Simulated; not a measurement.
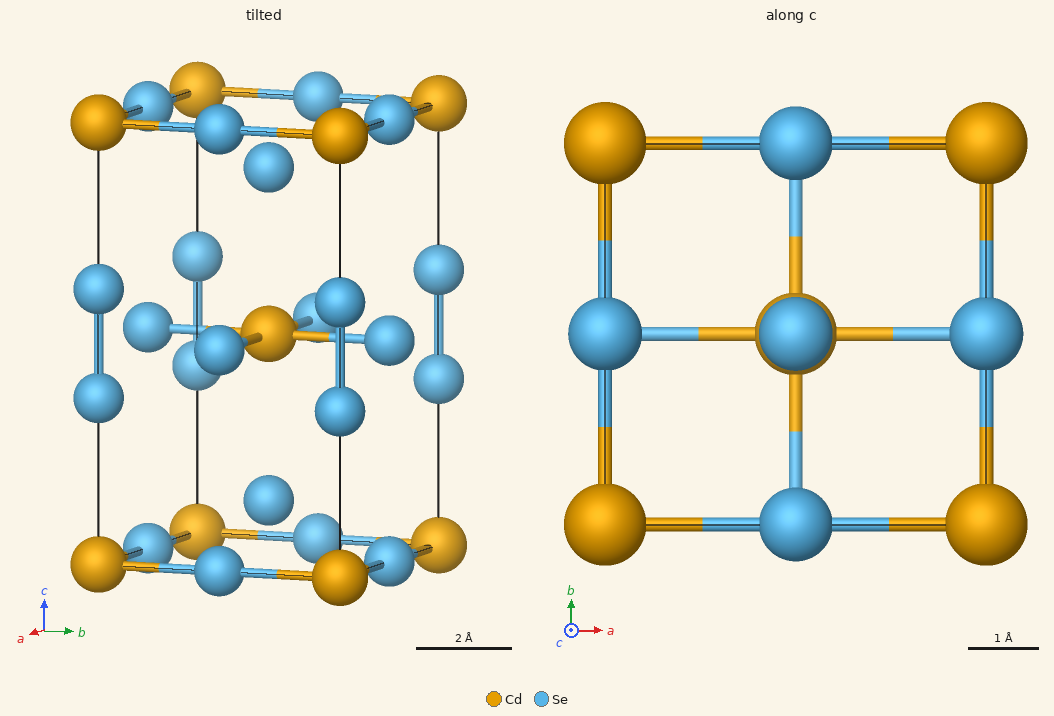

Ball-and-stick drawing of the structure, looking slightly off an axis and along the c axis. One conventional unit cell is framed, with atoms on its boundary repeated. Cell: a = 5.49 Å, b = 5.49 Å, c = 9.39 Å, α = 90.00°, β = 90.00°, γ = 90.00°.

The structure comes from a structure type filled with these elements by a generator (whether the compound takes this form wasn't checked). Earlier steps of the study may have refined or changed the cell and positions. It was run through an electronic-structure code as a DFT input.

State composition, symmetry and coordination.

The structure is one of CdSe₄. Space group I4/mmm (No. 139), lattice body-centred tetragonal. One cell contains 2 Cd, 8 Se, 10 atoms in all. Cd sits among four Se in a square planar arrangement at about 2.7 Å. Se takes two kinds of site: 4e with one Se at about 2.3 Å; 4c with two Cd in a linear arrangement at about 2.7 Å.

The calculation used DFT PBE, scalar-relativistic, plane waves, PAW, with an energy cutoff of 420 eV, k-points about 0.16 Å⁻¹ apart, Gaussian smearing of 0.1 eV, no spin polarisation.

Predict the gap.

No gap: in this calculation bands cross the Fermi level.

How are the electrons shared out in a Bader analysis?

Cd +0.68 e; Se -0.33 to -0.01 e.

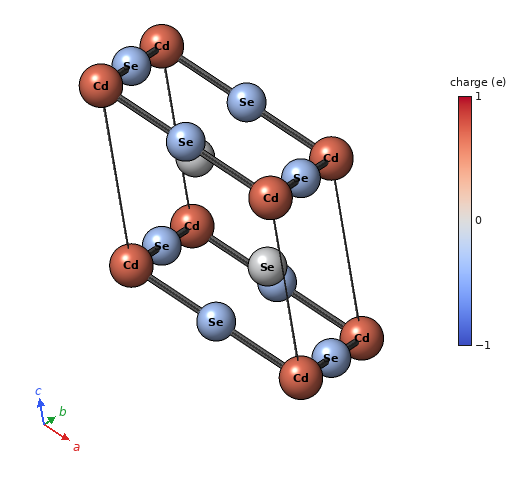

The atoms coloured by those charges. The run's cell of 5 atoms is drawn in a reduced setting, so axes and origin can differ from the first picture.

Are forces and stress small enough to call this relaxed?

Yes. All forces vanish to within 0.01 eV/Å. The pressure is 0.0 GPa, close to zero.

Run time: the PBE single point behind this (5 atoms in its input) took 5.3 min on one thread of Intel Xeon at 2.5 GHz (Skylake/Cascade Lake), with a peak memory of 1.1 GiB. Launch command: `dft run input.yaml --threads 1 --pin off --max-ram 2560MiB --backend cpu --events-out ev --progress --plain --runs-dir out`. The host was shared with other jobs. The program was a development build.
